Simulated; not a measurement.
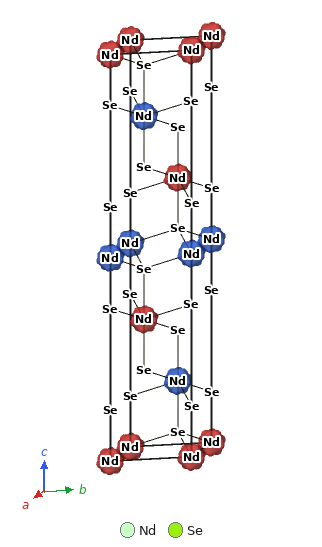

NdSe$_{2}$. Isosurfaces of the spin density (up minus down) at +0.3 (red) and −0.3 e/Å³ (blue), seen slightly off an axis. Sticks mark near contacts.

Space group R-3m; started from the CdCl2 prototype, which need not be the ambient phase; the SCF solution may not be the lowest one; Hubbard U of 6 eV on Nd f only; spin-polarised.

Computed with DFT PBE+U, scalar-relativistic, plane waves, PAW.

The density is the valence pseudo-density of a PAW calculation; it isn't the true density close to the nuclei.

### Which atoms carry the moments, and with what signs?

The largest spin moments sit on Nd: +3.0 μB (×3) and −3.0 μB (×3) in one cell of 18 atoms: antiferromagnetic in this solution, which needn't be the ground state, with some nearest magnetic neighbours parallel and some opposed. The cell of the calculation (6 atoms) carries 0.0 μB of net spin moment.

Cost: the PBE+U single point behind this (6 atoms in its input) took 78 s on 2 threads of AMD EPYC 9R45 (Zen 5), with a peak memory of 2.4 GiB. The host was shared, so the time is rough. The program was a development build.
